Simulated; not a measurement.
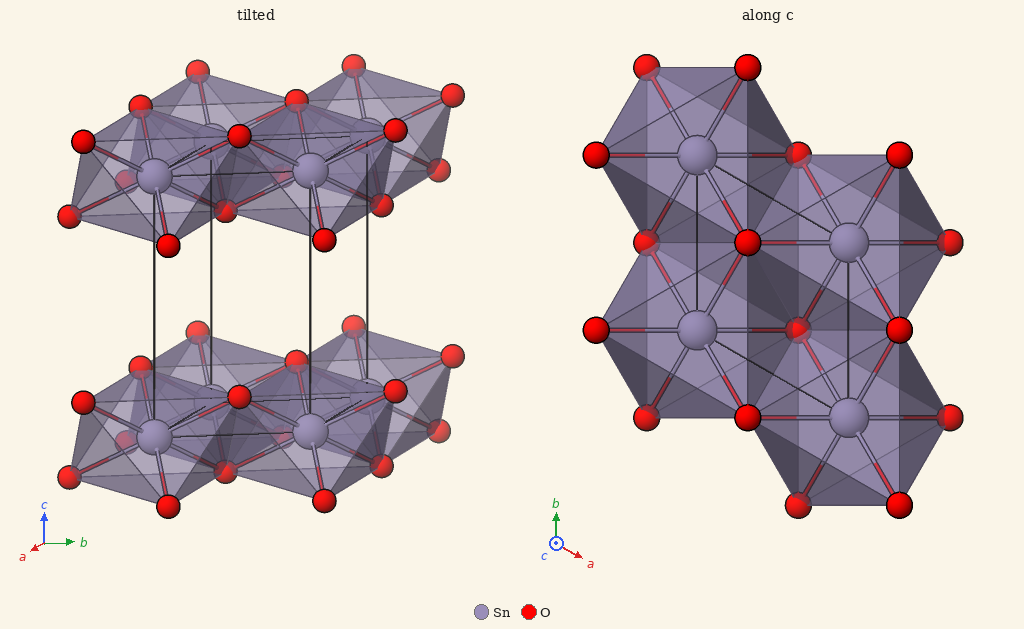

The image is a polyhedral drawing of a crystal, viewed slightly off an axis and along the c axis. The parallelepiped is the conventional unit cell. Some atoms of the next cells are drawn as well.

SnO₂, cadmium iodide (CdI₂, 1T) type, space group P-3m1 (No. 164), a = 3.228 Å, b = 3.228 Å, c = 5.490 Å, α = 90.00°, β = 90.00°, γ = 120.00°. The initial geometry was a random cell made by a generator, so it need not be a real form of the compound. Earlier steps of the study, as a rule a relaxation of our own, may have changed the cell and positions, so they can lie some per cent off the listed ones. A calculation with the program used it as input.

This one geometry was computed with an electronic-structure code (DFT, plane waves, PAW) at four levels of theory: PBE, r2SCAN, LDA and HSE06.

Which level gives the highest pressure at this volume, and what does that say about its equilibrium volume?

Answer. Highest: PBE (0.0 GPa), which points to the largest equilibrium volume. Lowest, with the smallest volume: LDA (-7.2 GPa) and HSE06 (-7.0 GPa). Levels within 0.5 GPa of each other can't be told apart.

How does the band gap change with the level of theory?

Answer. LDA: a gap of 2.14 eV, indirect; PBE: a gap of 2.29 eV, indirect; r2SCAN: a gap of 2.80 eV, indirect; HSE06: a gap of 3.84 eV, indirect.

Collect the results in a table.

Answer.
| level | cutoff (eV) | k-mesh of the run's cell | gap (eV) | pressure (GPa) |
| --- | --- | --- | --- | --- |
| PBE | 420 | 12×12×6 | 2.29 | 0.0 |
| r2SCAN | 500 | 12×12×6 | 2.80 | -5.6 |
| LDA | 420 | 12×12×6 | 2.14 | -7.2 |
| HSE06 | 420 | 6×6×4 | 3.84 | -7.0 |

Gaps are taken on the k-mesh, the band path or extra points of each run.

Wall-clock times with 3 atoms in the input: LDA single point, 33 s; PBE single point, 34 s; r2SCAN single point, 50 s; HSE06 single point, 4.7 min. They ran on one thread of Arm Neoverse V2. Launch command: `dft run input.yaml --threads 1 --pin off --max-ram 2560MiB --backend cpu --events-out ev --progress --plain --runs-dir out`. The times give a sense of scale, and aren't a controlled comparison. The hosts were shared, and the program was a development build.
